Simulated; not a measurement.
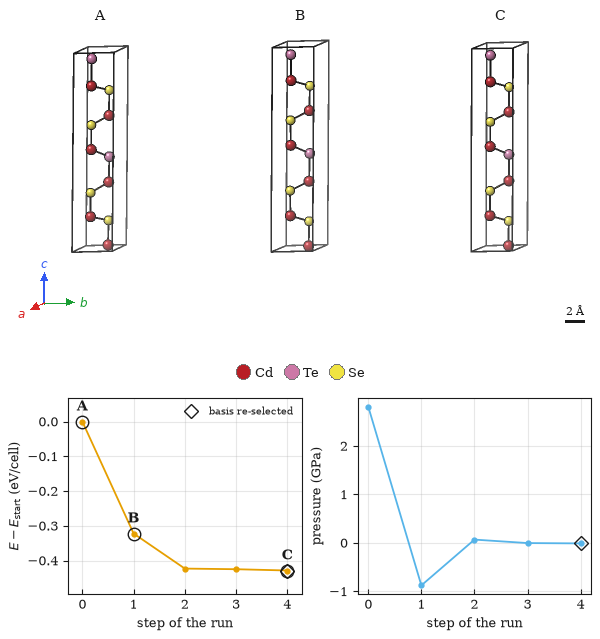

Frames of a relaxation of crystalline Cd3TeSe2 (a generated structure, set up in P1) (coarse preliminary run), marked on the history of the run. A ball-and-stick model of the cell of the calculation, seen slightly off an axis.

The calculation used an electronic-structure code, DFT PBE, scalar-relativistic, plane waves, PAW.

The input:
```yaml
crystal:
  lattice:
    - [4.3938914566, 0.0765058485, -0.055743592]
    - [-2.13068972, 3.7957516956, 0.0309231334]
    - [-0.273381781, 0.0172796213, 21.5191566121]
  atoms:
    - { symbol: Cd, position: [0.3134208006, 0.6552723887, 0.0104612972] }
    - { symbol: Cd, position: [0.3378681505, 0.6664666257, 0.3277882914] }
    - { symbol: Cd, position: [0.3421555148, 0.6630227763, 0.6631234956] }
    - { symbol: Cd, position: [0.6584165843, 0.3335546117, 0.1657649768] }
    - { symbol: Cd, position: [0.6612896836, 0.3378823615, 0.503588086] }
    - { symbol: Cd, position: [0.6738168632, 0.3334603716, 0.8243270155] }
    - { symbol: Te, position: [0.3356529029, 0.67776155, 0.4553852714] }
    - { symbol: Te, position: [0.6780409835, 0.3363778849, 0.9606789397] }
    - { symbol: Se, position: [0.3472493718, 0.6732181971, 0.1353213352] }
    - { symbol: Se, position: [0.3218522857, 0.6543100804, 0.790060117] }
    - { symbol: Se, position: [0.6756960429, 0.3367380847, 0.2868427842] }
    - { symbol: Se, position: [0.6545408162, 0.3319350674, 0.6266603899] }
basis:
  ecutwfc: 420
kpoints:
  mp_grid: { grid: [6, 6, 1] }
hamiltonian:
  xc: pbe
scf:
  occupations: { method: gaussian, width: 0.2 }
  lower_state_search: "off"
output:
  forces: true
  stress: true
  eigenvalues: true
relax:
  adjacent_minimum: "off"
  f_tol: 0.025
  max_steps: 60
  cell: { stress_tol: 0.25 }
```

Run as
```bash
dft run input.yaml --threads 4 --pin off --max-ram 8192MiB --backend cpu --events-out ev --progress --plain --runs-dir out
```

Question: Describe the path.

Answer: Over 3 accepted moves (4 points after the start) the energy falls by 0.429 eV per cell of the calculation. Largest force component: 0.81 eV/Å at the start, 0.0095 eV/Å at the end. The pressure goes from 2.81 to −0.01 GPa. The SCF was repeated once at an unchanged geometry on a basis and grid sized afresh for the cell, which shifted the energy by 3.7 meV per cell of the calculation at most. The largest move relative to the cell is that of Se9, 0.15 Å along [−2 −1 −1]. By element the largest moves are Se 0.15 Å, Cd 0.10 Å, Te 0.10 Å. The volume changes by +5.6 %, with a 4.395 → 4.480 Å (+1.9 %), b 4.353 → 4.479 Å (+2.9 %), c 21.521 → 22.010 Å (+2.3 %), α 89.2° → 90.0°, β 91.5° → 90.0°, γ 118.3° → 120.0°. Near-neighbour distances that change, for instance: Cd4–Se9 2.516 → 2.715 Å, Cd3–Se12 2.558 → 2.715 Å, Cd1–Te8 2.662 → 2.813 Å, Cd5–Te7 2.684 → 2.813 Å. Among the angles between lasting bonds that change: Cd1–Se9–Cd4 102.2° → 107.7°, Se9–Cd4–Se9 116.0° → 111.1°, Cd4–Se9–Cd4 116.0° → 111.1°. Within 0.06 Å the space group is P1 at the start and P6_3mc at the end; at a tighter tolerance small leftover displacements or strains of the cell lower it. From step 0 to 1: Se9 moves most (0.20 Å), volume +8.1 %, energy −0.322 eV per cell of the calculation. From step 1 to 4: Cd and Te and Se atoms move most (0.09 Å), volume −2.3 %, energy −0.106 eV per cell of the calculation.

The PBE cell relaxation behind this (12 atoms in its input) took 3.1 min on 4 threads of Arm Neoverse V1, with a peak memory of 1.7 GiB. The host was shared, so the time is rough. The program was a development build.
